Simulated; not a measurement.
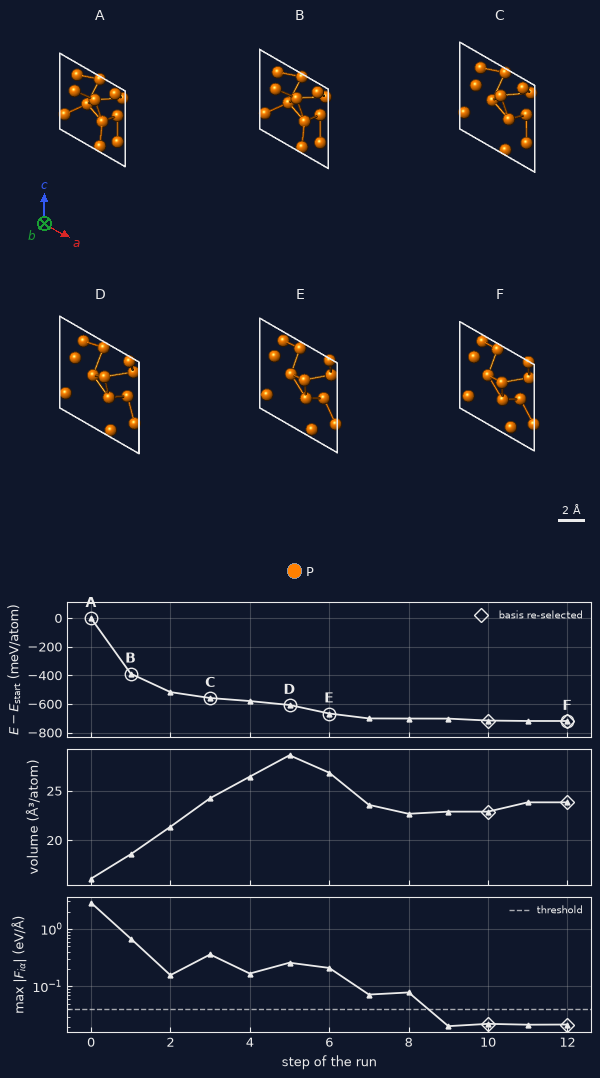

Frames of a relaxation of a crystal of P (a generated structure, set up in I2_13) (coarse preliminary run), marked on the history of the run. Style: ball-and-stick. Shown: the cell of the calculation, along the b axis.

Method: DFT PBE, scalar-relativistic, plane waves, PAW.

The input:
```yaml
crystal:
  lattice:
    - [-3.64229487, 3.64229487, 3.64229487]
    - [3.64229487, -3.64229487, 3.64229487]
    - [3.64229487, 3.64229487, -3.64229487]
  atoms:
    - { symbol: P, position: [0.230197, 0.07768101, 0.61549503] }
    - { symbol: P, position: [0.847484, 0.269803, 0.88529803] }
    - { symbol: P, position: [0.61470197, 0.88450497, 0.96218597] }
    - { symbol: P, position: [0.42231899, 0.652516, 0.53781403] }
    - { symbol: P, position: [0.269803, 0.88529803, 0.847484] }
    - { symbol: P, position: [0.88529803, 0.847484, 0.269803] }
    - { symbol: P, position: [0.652516, 0.53781403, 0.42231899] }
    - { symbol: P, position: [0.61549503, 0.230197, 0.07768101] }
    - { symbol: P, position: [0.53781403, 0.42231899, 0.652516] }
    - { symbol: P, position: [0.88450497, 0.96218597, 0.61470197] }
    - { symbol: P, position: [0.07768101, 0.61549503, 0.230197] }
    - { symbol: P, position: [0.96218597, 0.61470197, 0.88450497] }
basis:
  ecutwfc: 420
kpoints:
  mp_grid: { grid: [4, 4, 4] }
hamiltonian:
  xc: pbe
scf:
  occupations: { method: gaussian, width: 0.1 }
  lower_state_search: "off"
output:
  forces: true
  stress: true
  eigenvalues: true
relax:
  adjacent_minimum: "off"
  f_tol: 0.04
  max_steps: 70
  cell: { stress_tol: 0.4 }
```

Command:
```bash
dft run input.yaml --threads 1 --pin off --max-ram 2560MiB --backend cpu --events-out ev --progress --plain --runs-dir out
```

### What happens along the run?

Over 10 accepted moves (12 points after the start) the energy falls by 718 meV per atom. The largest force component goes from 2.9 to 0.022 eV/Å. Pressure: 35.36 GPa at the start and 0.27 GPa at the end. The SCF was repeated twice at an unchanged geometry on a basis and grid sized afresh for the cell, which shifted the energy by 13.6 meV per atom at most. The largest moves relative to the cell, 0.67 Å, are those of 12 atoms (P1, P2, P3, P4 and others). P1 goes along [−1 1 2]. Cell: a = b = c 6.309 → 7.190 Å (+14.0 %). Volume +48.0 %. Near-neighbour distances that change, for instance: P1–P9 2.257 → 3.232 Å, P1–P11 2.680 → 3.563 Å, P11–P12 2.054 → 2.239 Å, P1–P5 2.195 → 2.232 Å. Near contacts open: P1–P9 (2.26 → 3.23 Å), P2–P10 (2.26 → 3.23 Å), P3–P6 (2.26 → 3.23 Å), P4–P11 (2.26 → 3.23 Å). Among the angles between lasting bonds that change: P3–P4–P9 78.1° → 105.7°, P3–P4–P7 111.6° → 128.5°. The space group stays I2_13 (No. 199). Cost: 100 s on 1 thread of Arm Neoverse V1, on a shared host, peak memory 0.43 GiB. Energy changes below include the shifts from bases selected anew. From step 0 to 1: P atoms move most (0.02 Å), volume +15.4 %, energy −388 meV per atom. From step 1 to 3: P atoms move most (0.11 Å), volume +30.5 %, energy −170 meV per atom. From step 3 to 5: P atoms move most (0.35 Å), volume +17.9 %, energy −48.7 meV per atom. From step 5 to 6: P atoms move most (0.24 Å), volume −6.2 %, energy −59.6 meV per atom. From step 6 to 12: P atoms move most (0.16 Å), volume −11.2 %, energy −52.3 meV per atom.

```json
{"step": "0", "E − E(0), meV/atom": "0.00", "largest force component, eV/Å": "2.8585", "pressure, GPa": "35.36", "volume, Å³/atom": "16.107", "note": ""}
{"step": "1", "E − E(0), meV/atom": "-387.83", "largest force component, eV/Å": "0.6807", "pressure, GPa": "13.49", "volume, Å³/atom": "18.580", "note": ""}
{"step": "2", "E − E(0), meV/atom": "-516.66", "largest force component, eV/Å": "0.1570", "pressure, GPa": "3.07", "volume, Å³/atom": "21.366", "note": ""}
{"step": "3", "E − E(0), meV/atom": "-557.91", "largest force component, eV/Å": "0.3597", "pressure, GPa": "-0.42", "volume, Å³/atom": "24.256", "note": ""}
{"step": "4", "E − E(0), meV/atom": "-579.15", "largest force component, eV/Å": "0.1676", "pressure, GPa": "-0.71", "volume, Å³/atom": "26.442", "note": ""}
{"step": "5", "E − E(0), meV/atom": "-606.56", "largest force component, eV/Å": "0.2585", "pressure, GPa": "-2.67", "volume, Å³/atom": "28.605", "note": ""}
{"step": "6", "E − E(0), meV/atom": "-666.13", "largest force component, eV/Å": "0.2098", "pressure, GPa": "-1.60", "volume, Å³/atom": "26.838", "note": ""}
{"step": "7", "E − E(0), meV/atom": "-700.53", "largest force component, eV/Å": "0.0722", "pressure, GPa": "-0.66", "volume, Å³/atom": "23.584", "note": ""}
{"step": "8", "E − E(0), meV/atom": "-701.32", "largest force component, eV/Å": "0.0786", "pressure, GPa": "0.67", "volume, Å³/atom": "22.679", "note": ""}
{"step": "9", "E − E(0), meV/atom": "-701.88", "largest force component, eV/Å": "0.0204", "pressure, GPa": "-0.07", "volume, Å³/atom": "22.897", "note": ""}
{"step": "10", "E − E(0), meV/atom": "-715.43", "largest force component, eV/Å": "0.0224", "pressure, GPa": "0.70", "volume, Å³/atom": "22.897", "note": "same geometry, new basis"}
{"step": "11", "E − E(0), meV/atom": "-718.30", "largest force component, eV/Å": "0.0216", "pressure, GPa": "0.26", "volume, Å³/atom": "23.840", "note": ""}
{"step": "12", "E − E(0), meV/atom": "-718.45", "largest force component, eV/Å": "0.0218", "pressure, GPa": "0.27", "volume, Å³/atom": "23.840", "note": "same geometry, new basis"}
```
